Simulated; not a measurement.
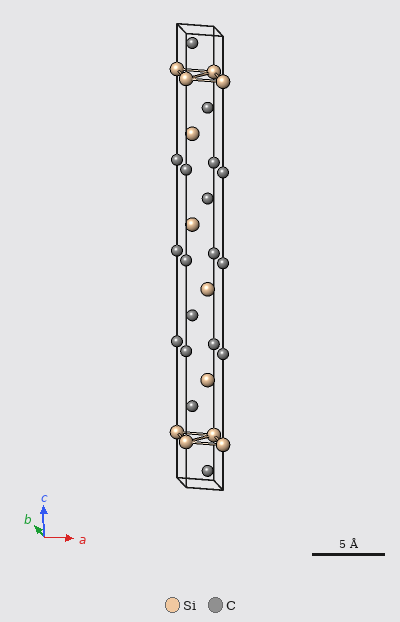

**Figure 1.** The structure as given in the input (ball-and-stick view of the cell 3 times as large as that of the calculation, set on its symmetry axes, seen slightly off an axis). An atom can appear more than once, as a periodic image.

## Two runs on Si2C3

System: Si2C3 (R-3m, 5 atoms in the cell).
Method of the first run: DFT PBE, scalar-relativistic, plane waves, PAW, spin-polarised.

The structure was made by a generator, so it may or may not be a known phase. Text and figures count atoms from 1; the logs count them from 0 in places.

### The input, the first run
```yaml
crystal:
  lattice:
    - [1.34509688, 0.77659205, 10.98267006]
    - [-1.34509688, 0.77659205, 10.98267006]
    - [0.0, -1.55318409, 10.98267006]
  atoms:
    - { symbol: Si, position: [0.1, 0.1, 0.1] }
    - { symbol: Si, position: [0.9, 0.9, 0.9] }
    - { symbol: C, position: [0.7, 0.7, 0.7], spin: 1.0 }
    - { symbol: C, position: [0.5, 0.5, 0.5], spin: 1.0 }
    - { symbol: C, position: [0.3, 0.3, 0.3], spin: 1.0 }
basis:
  ecutwfc: 420
kpoints:
  mp_grid: { grid: [6, 6, 6] }
hamiltonian:
  xc: pbe
scf:
  occupations: { method: gaussian, width: 0.1 }
  lower_state_search: "off"
output:
  forces: true
  stress: true
  eigenvalues: true
  populations: true
magnetization:
  spin_polarized: true
```

Launched with:
```bash
dft run input.yaml --threads 1 --pin off --max-ram 2560MiB --backend cpu --events-out ev --progress --plain --runs-dir out
```

Hardware: 1 thread of Intel Xeon @ 2.50GHz (Skylake/Cascade Lake), 189 GiB of memory available, shared host.

### Output, shortened to warnings, some set-up lines, iterations and results (the first run)
```
WARN: the starting moments were not kept: the SCF closed with an absolute magnetisation of 2.7e-6 μB, where they sum to 3 μB in size (3 sites). That is at most 0.1 of that sum. Measured as dr2_m measures the in/out step, that magnetisation stands 1.5e-12 eV from none, at or under the dr2_threshold of 1.0e-7 eV: it is no larger than a step whose dr2_m would equal this threshold. The system may …
Basis set: ecut = 420 eV, 1375 PW (Γ), FFT grids on a1−a3, a2−a3, a3, exchange–correlation on 36×36×150 points (8 copies of the dense FFT grid, shifted against one another)
Symmetry: 12 space group operations
k-points: 32 of 216
Initial density: superposition of atomic densities (chi_scale 0.1, normalization cell, long waves kept (reshape's long-wave potential 0.70 eV rms))
[...]
SCF iter   1: F=—  HF=-2008.803057 eV  |F-HF|=—  |Δ(HF+E_count)|=         —  Δρ=4.72e-2 (↑4.72e-2 ↓3.02e-2)  dr2=3.06e1  dr2_m=3.08e-1  M=1.305 μB ∫|m|=1.329 μB  β_m=0.30  …
SCF iter   2: F=—  HF=-2007.977350 eV  |F-HF|=—  |Δ(HF+E_count)|=   8.26e-1  Δρ=2.56e-2 (↑2.56e-2 ↓1.43e-2)  dr2=2.87e0  dr2_m=1.80e-1  M=1.194 μB ∫|m|=1.219 μB  β_m=0.30  …
SCF iter   3: F=—  HF=-2007.931886 eV  |F-HF|=—  |Δ(HF+E_count)|=   4.55e-2  Δρ=1.78e-2 (↑1.19e-2 ↓1.78e-2)  dr2=8.01e-1  dr2_m=9.54e-2  M=1.153 μB ∫|m|=1.168 μB  β_m=0.30  …
SCF iter   4: F=—  HF=-2007.925532 eV  |F-HF|=—  |Δ(HF+E_count)|=   6.35e-3  Δρ=1.35e-2 (↑1.35e-2 ↓1.08e-2)  dr2=1.58e-1  dr2_m=7.60e-2  M=0.999 μB ∫|m|=1.014 μB  β_m=0.30  …
SCF iter   5: F=—  HF=-2007.965027 eV  |F-HF|=—  |Δ(HF+E_count)|=   3.95e-2  Δρ=1.19e-2 (↑1.19e-2 ↓9.66e-3)  dr2=4.87e-1  dr2_m=6.13e-2  M=0.836 μB ∫|m|=0.857 μB  β_m=0.30  …
[... 15 lines ...]
SCF iter  21: F=-2008.071324 eV  HF=-2008.071324 eV  |F-HF|=4.10e-9  |Δ(HF+E_count)|=   2.42e-9  Δρ=8.74e-7 (↑8.74e-7 ↓7.52e-7)  dr2=4.72e-9  dr2_m=1.98e-10  M=-0.000 μB …
SCF iter  22: F=-2008.071324 eV  HF=-2008.071324 eV  |F-HF|=3.23e-10  |Δ(HF+E_count)|=  2.86e-10  Δρ=4.88e-7 (↑3.78e-7 ↓4.88e-7)  dr2=5.03e-10  dr2_m=9.12e-11  M=-0.000 μB …
SCF iter  23: F=-2008.071324 eV  HF=-2008.071324 eV  |F-HF|=1.23e-10  |Δ(HF+E_count)|=  1.08e-10  Δρ=2.63e-7 (↑1.98e-7 ↓2.63e-7)  dr2=1.75e-10  dr2_m=2.88e-11  M=0.000 μB …
SCF iter  24: F=-2008.071324 eV  HF=-2008.071324 eV  |F-HF|=1.64e-11  |Δ(HF+E_count)|=  5.46e-11  Δρ=6.67e-8 (↑5.89e-8 ↓6.67e-8)  dr2=1.97e-11  dr2_m=2.05e-12  M=0.000 μB …
SCF 1 converged in 24 iterations: F = -2008.071324 eV  dr2 = 1.97e-11
SCF converged after 24 iterations
Magnetization: 0.0000 μB (10.0000 up, 10.0000 down)
Absolute magnetization: 0.0000 μB (∫|ρ↑−ρ↓|, with the PAW one-centre terms)
Spin contamination: 0.0000 ħ² per cell (⟨S²⟩ above its minimum at these occupations)
Per-site moments (μB) at R_I (Å): [(6.168539540255747e-8, 1.1097049266519838), (6.168539539510879e-8, 1.1097049266519838), (2.211406217855546e-7, 1.1097049266519838), (1.0121491948211239e-6, 1.1097049266519838), (2.211406218066283e-7, 1.1097049266519838)]
Free energy (F): -2008.071324 eV
Harris-Foulkes:  -2008.071324 eV  (|F-HF|=1.64e-11)
Internal energy: -2008.052056 eV  (E = F + TS)
E sigma→0 (E₀):  -2008.061690 eV
Entropy (-TS):   -0.019268 eV (-3.854 meV/atom)
Fermi energy:    6.207636 eV
--- Per-component energies (eV) ---
  E_band       = 18.446382
  E_kinetic    = 290.216890
  E_local      = -230.229381  (includes V_loc(G=0)·N_el)
  E_nonlocal   = 135.885397
  E_hartree    = 45.043304
  E_xc         = -240.345328
  E_vxc        = -252.984332  (∫ρ·V_xc dr)
  E_paw        = -1314.495044  (= ΣΔE_a)
  E_vpaw       = -14.528828  (= ΣTr[D̂ρ^β])
  E_aug_tail   = 0.000015  (compensation charges beyond the density's cutoff)
  E_ewald      = -694.127910
  E_smearing   = -0.019268  (= −TS)
  E_closure    = 0.000000  (closes the sum)
  Σ components = -2008.071324   (vs F -2008.071324, Δ=0.00e0)
--- Forces (eV/Å), atoms counted from 1 ---
  atom   1  Si     0.00000000     0.00000000     0.02482807
  atom   2  Si     0.00000000    -0.00000000    -0.02482807
  atom   3  C     -0.00000000    -0.00000000    -0.01885952
  atom   4  C      0.00000000    -0.00000000     0.00000000
  atom   5  C     -0.00000000     0.00000000     0.01885952
  max |Σ_I F_I| component: 8.10e-18 eV/Å
--- Stress (GPa, compression-positive) ---
      -14.118858       0.000000       0.000000
        0.000000     -14.118858      -0.000000
        0.000000      -0.000000     -30.696475
  P = ⅓ Tr σ = -19.6447 GPa (-196.447 kbar)
--- Löwdin populations: 5 sites ---
  site symbol       q [e]    m [muB]
     0     Si      3.5903    -0.0000
     1     Si      3.5903    -0.0000
     2      C      4.1449     0.0000
     3      C      4.3159     0.0000
     4      C      4.1449     0.0000
  spilling = 0.010680 (of n_electrons = 20.000000)
```

The input of the second run differs as follows (lines with − go, lines with + come):
```diff
-    - [1.34509688, 0.77659205, 10.98267006]
-    - [-1.34509688, 0.77659205, 10.98267006]
-    - [0.0, -1.55318409, 10.98267006]
+    - [1.3093371177, 0.7559461374, 11.2361200106]
+    - [-1.3093371177, 0.7559461374, 11.2361200106]
+    - [0.0, -1.5118922747, 11.2361200106]
-    - { symbol: Si, position: [0.1, 0.1, 0.1] }
-    - { symbol: Si, position: [0.9, 0.9, 0.9] }
-    - { symbol: C, position: [0.7, 0.7, 0.7], spin: 1.0 }
+    - { symbol: Si, position: [0.1298909869, 0.1298909869, 0.1298909869] }
+    - { symbol: Si, position: [0.8701090131, 0.8701090131, 0.8701090131] }
+    - { symbol: C, position: [0.6666648683, 0.6666648683, 0.6666648683], spin: 1.0 }
-    - { symbol: C, position: [0.3, 0.3, 0.3], spin: 1.0 }
+    - { symbol: C, position: [0.3333351317, 0.3333351317, 0.3333351317], spin: 1.0 }
```

Predict how the results change.

With the same functional and potentials, the second run lies 2571.2 meV per atom lower. The pressure goes from −19.64 to −0.02 GPa. The volume per atom goes from 13.77 to 13.35 Å³. The SCF takes 23 iterations against 24. The plane waves at Γ go from 1375 to 1339.

### Output, shortened to warnings, some set-up lines, iterations and results (the second run)
```
Basis set: ecut = 420 eV, 1339 PW (Γ), FFT grids on a1−a3, a2−a3, a3, exchange–correlation on 36×36×160 points (8 copies of the dense FFT grid, shifted against one another)
Symmetry: 12 space group operations
k-points: 32 of 216
[...]
SCF iter   1: F=—  HF=-2023.185018 eV  |F-HF|=—  |Δ(HF+E_count)|=         —  Δρ=8.02e-2 (↑4.87e-2 ↓8.02e-2)  dr2=1.45e1  dr2_m=1.17e0  M=0.056 μB ∫|m|=0.287 μB  β_m=0.30  …
SCF iter   2: F=—  HF=-2021.978397 eV  |F-HF|=—  |Δ(HF+E_count)|=    1.21e0  Δρ=4.31e-2 (↑3.46e-2 ↓4.31e-2)  dr2=1.84e1  dr2_m=3.77e-1  M=0.590 μB ∫|m|=0.609 μB  β_m=0.30  …
SCF iter   3: F=—  HF=-2021.290941 eV  |F-HF|=—  |Δ(HF+E_count)|=   6.87e-1  Δρ=3.46e-2 (↑2.71e-2 ↓3.46e-2)  dr2=3.74e0  dr2_m=3.41e-1  M=0.076 μB ∫|m|=0.219 μB  β_m=0.30  …
SCF iter   4: F=—  HF=-2020.861084 eV  |F-HF|=—  |Δ(HF+E_count)|=   4.30e-1  Δρ=2.01e-2 (↑2.01e-2 ↓1.96e-2)  dr2=5.54e-1  dr2_m=1.82e-1  M=0.056 μB ∫|m|=0.164 μB  β_m=0.30  …
SCF iter   5: F=—  HF=-2021.164951 eV  |F-HF|=—  |Δ(HF+E_count)|=   3.04e-1  Δρ=1.51e-2 (↑1.33e-2 ↓1.51e-2)  dr2=2.49e0  dr2_m=7.05e-2  M=0.167 μB ∫|m|=0.209 μB  β_m=0.30  …
[... 14 lines ...]
SCF iter  20: F=—  HF=-2020.927529 eV  |F-HF|=—  |Δ(HF+E_count)|=   1.40e-7  Δρ=7.25e-6 (↑7.25e-6 ↓3.50e-6)  dr2=1.09e-7  dr2_m=1.70e-8  M=0.049 μB ∫|m|=0.052 μB  β_m=0.91  …
SCF iter  21: F=—  HF=-2020.927529 eV  |F-HF|=—  |Δ(HF+E_count)|=   1.29e-7  Δρ=4.12e-6 (↑4.12e-6 ↓1.75e-6)  dr2=2.11e-7  dr2_m=1.30e-9  M=0.048 μB ∫|m|=0.050 μB  β_m=0.79  …
SCF iter  22: F=-2020.927529 eV  HF=-2020.927529 eV  |F-HF|=1.30e-9  |Δ(HF+E_count)|=   1.78e-9  Δρ=1.01e-6 (↑1.01e-6 ↓7.26e-7)  dr2=1.75e-9  dr2_m=4.31e-10  M=0.048 μB …
SCF iter  23: F=-2020.927529 eV  HF=-2020.927529 eV  |F-HF|=2.42e-9  |Δ(HF+E_count)|=   1.89e-9  Δρ=4.23e-7 (↑2.25e-7 ↓4.23e-7)  dr2=2.50e-9  dr2_m=1.04e-11  M=0.048 μB …
SCF 1 converged in 23 iterations: F = -2020.927529 eV  dr2 = 2.50e-9
SCF converged after 23 iterations
Magnetization: 0.0480 μB (10.0240 up, 9.9760 down)
Absolute magnetization: 0.0497 μB (∫|ρ↑−ρ↓|, with the PAW one-centre terms)
Spin contamination: 0.0000 ħ² per cell (⟨S²⟩ above its minimum at these occupations)
Per-site moments (μB) at R_I (Å): [(1.433652303315059e-6, 0.8064923629853609), (1.4336523033176473e-6, 0.8064923629853628), (0.010037703526873951, 0.6236555653316592), (-1.8168999273584858e-5, 0.8064923629853609), (0.010037703526873963, 0.6236555653316592)]
Free energy (F): -2020.927529 eV
Harris-Foulkes:  -2020.927529 eV  (|F-HF|=2.42e-9)
Internal energy: -2020.917035 eV  (E = F + TS)
E sigma→0 (E₀):  -2020.922282 eV
Entropy (-TS):   -0.010494 eV (-2.099 meV/atom)
Fermi energy:    6.186643 eV
--- Per-component energies (eV) ---
  E_band       = -22.453174
  E_kinetic    = 355.171027
  E_local      = -934.592033  (includes V_loc(G=0)·N_el)
  E_nonlocal   = 130.772262
  E_hartree    = 362.185157
  E_xc         = -256.493233
  E_vxc        = -274.724657  (∫ρ·V_xc dr)
  E_paw        = -1321.873959  (= ΣΔE_a)
  E_vpaw       = -23.450476  (= ΣTr[D̂ρ^β])
  E_aug_tail   = 0.000035  (compensation charges beyond the density's cutoff)
  E_ewald      = -356.086292
  E_smearing   = -0.010494  (= −TS)
  E_closure    = 0.000000  (closes the sum)
  Σ components = -2020.927529   (vs F -2020.927529, Δ=0.00e0)
--- Forces (eV/Å), atoms counted from 1 ---
  atom   1  Si     0.00000000    -0.00000000    -0.01167555
  atom   2  Si     0.00000000     0.00000000     0.01167555
  atom   3  C      0.00000000     0.00000000     0.00093146
  atom   4  C      0.00000000     0.00000000     0.00000000
  atom   5  C      0.00000000    -0.00000000    -0.00093146
  max |Σ_I F_I| component: 2.17e-19 eV/Å
--- Stress (GPa, compression-positive) ---
       -0.128129      -0.000000      -0.000000
       -0.000000      -0.128129       0.000000
       -0.000000       0.000000       0.196315
  P = ⅓ Tr σ = -0.0200 GPa (-0.200 kbar)
--- Löwdin populations: 5 sites ---
  site symbol       q [e]    m [muB]
     0     Si      3.3969     0.0000
     1     Si      3.3969     0.0000
     2      C      3.9599     0.0239
     3      C      4.9766    -0.0000
     4      C      3.9599     0.0239
  spilling = 0.015481 (of n_electrons = 20.000000)
```

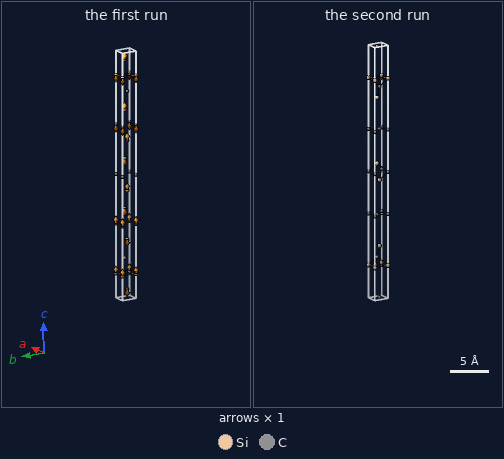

**Figure 2.** The two input geometries at one scale (ball-and-stick view of the cell 3 times as large as that of the calculation, set on its symmetry axes, seen at an oblique angle). The orange arrows on the first give the shifts of the atoms relative to the cell, at true length. The largest moves relative to the cell, 1.12 Å, are those of C atoms. By element the largest moves are C 1.12 Å, Si 1.01 Å. The drawn cell changes as follows: a = b 2.690 → 2.619 Å (−2.7 %), c 32.948 → 33.708 Å (+2.3 %); the volume changes by −3.1 %. Among the contacts that change: C–C 2.690 → 1.512 Å, C–Si 2.690 → 1.955 Å, Si–Si 2.690 → 2.619 Å.

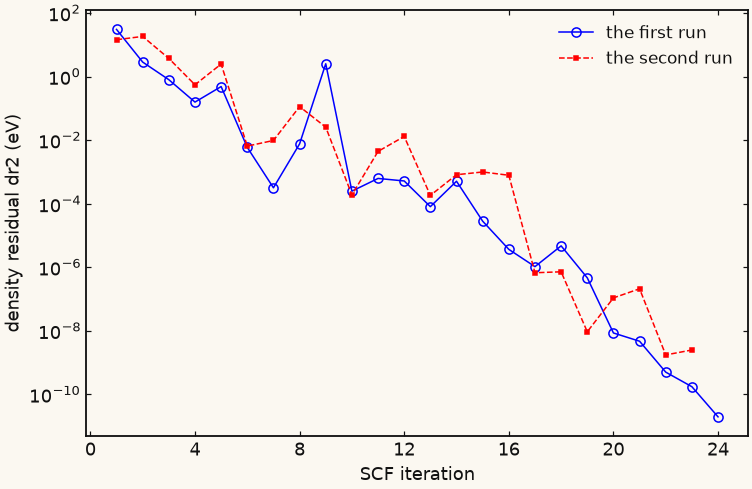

**Figure 3.** Convergence of the two runs: density residual dr2 against the SCF iteration. The first run takes 24 iterations in all, and the second run takes 23.

### The two runs side by side

| quantity | the first run | the second run |
| --- | --- | --- |
| outcome | converged | converged |
| free energy per atom (eV) | −401.6143 | −404.1855 |
| energy per atom, smearing taken to zero (eV) | −401.6123 | −404.1845 |
| gap on the mesh (eV) | 0.00 | 0.00 |
| net moment of the cell (μB) | 0.00 | 0.05 |
| absolute moment of the cell (μB) | 0.00 | 0.05 |
| pressure (GPa) | −19.64 | −0.02 |
| volume per atom (Å³) | 13.77 | 13.35 |
| largest force (eV/Å) | 0.025 | 0.012 |
| SCF iterations | 24 | 23 |
| irreducible k-points | 32 | 32 |
| plane waves at Γ | 1375 | 1339 |
| wall time (shared host) | 23 s | 22 s |

For the first run: Warnings: starting moments were lost or changed.
